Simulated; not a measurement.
System: BN, space group F-43m (No. 216) (one of a set of cubic test structures, which need not be the stable phase).

Calculation (development build): equation of state of a cubic crystal from periodic Kohn-Sham density functional theory without spin, third-order Birch-Murnaghan fit to the free energies; pressure corrected for the finite basis. Level: HSE06.

- structure type: zinc blende
- atoms in cell: 2
- space group number: 216
- lattice centring: face-centred primitive
- k mesh: 4×4×4
- occupation method: Fermi–Dirac
- occupation width: 0.05 eV
- wave cutoff: 700 eV
- datasets: hard PAW
- density tolerance: 1e-10 eV
- bands: 8
- density cutoff ratio: 4
- search for lower states: default
- exchange singularity: regularized

Describe the result: the energy above the lowest point against volume. The volume takes the values 5.5007, 5.6801, 5.8594, 6.0388, 6.2182 Å³/atom.

A third-order Birch–Murnaghan fit gives V0 = 5.82 Å³/atom, B0 = 404 GPa and B′ = 3.6. The energy above the lowest point is 23.9 meV/atom at volume 5.5007 Å³/atom and 30.5 meV/atom at 6.2182 Å³/atom; the lowest computed point is at volume 5.8594 Å³/atom (0.0 meV/atom), and no other minimum shows.

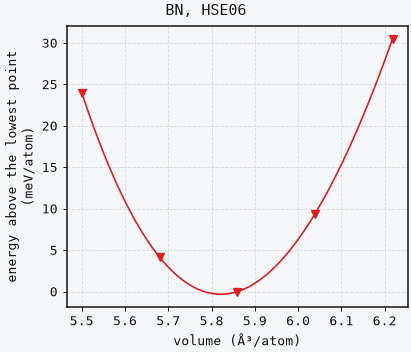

Note: coarse k-mesh, values are not converged in k; pseudopotentials made with PBE, not this functional.
